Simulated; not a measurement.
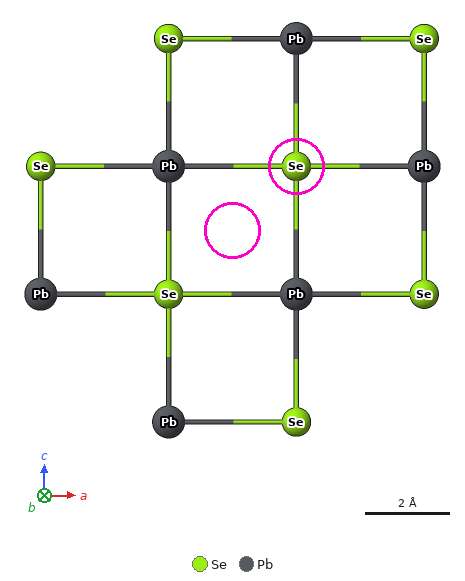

Perfect PbSe. A ball-and-stick model of the atoms within 6.0 Å of one point, in a slice 4.2 Å thick across the line of sight, seen along the b axis.

Computed with DFT, PBEsol, PAW, plane waves. (plane-wave cutoff 420 eV; k-point mesh 1 × 1 × 1; mesh shifted by (0.25, 0.25, 0.25); no spin polarisation) Fermi-Dirac smearing of 0.01 eV. A uniform background neutralises the charged cell. The axes drawn are those of the host's conventional cell.

A selenium atom is replaced by hydrogen and an extra selenium atom is put between the host's atoms (an interstitial), the two sites 2.6 Å apart at the ringed places, in charge state +1. The supercell has 64 sites, and the atoms are relaxed at the host's cell.

### Predict the relaxed surroundings of the defect.

In the host the Se atom has 6 Pb at 3.05 Å; the H atom ends with 1 Se at 1.52 Å. The Se atom starts at a place that has, in the undisturbed host, about 4 Pb at 2.64 Å, 4 Se at 2.64 Å around it and ends with 1 H at 1.52 Å. Of the host's atoms, a lead atom moves furthest from its site, by 0.29 Å. The H atom itself moves about 1.54 Å from where it was put, the exact value depending on how a shift of the host is counted. The Se atom itself moves about 2.67 Å from where it was put, the exact value depending on how a shift of the host is counted.

The relaxed defect, seen from the same direction:

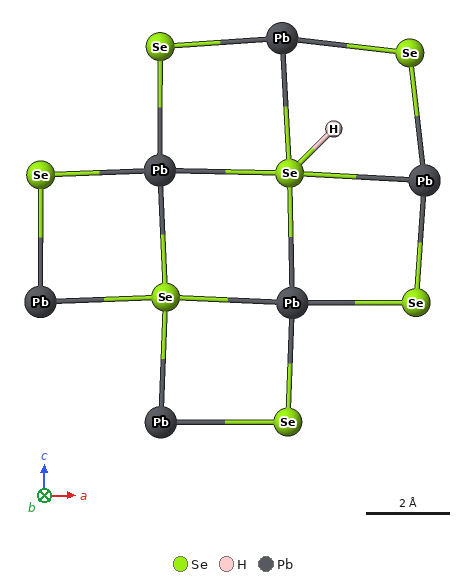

Limits of the set-up: the cell is charged, on a uniform background, and energies carry no finite-size correction.

The PBEsol relaxation behind this (65 atoms in its input) took 28 s (wall time) on one NVIDIA GB200 GPU, with 8 threads of Arm Neoverse V2. Launch command: `dft run in.yaml --threads 8 --pin off --max-ram 118750MiB --runs-dir r --events-out ev --progress --plain --backend cuda --devices 0, --max-vram 170GiB`. The machine was shared, and the program was a development build.
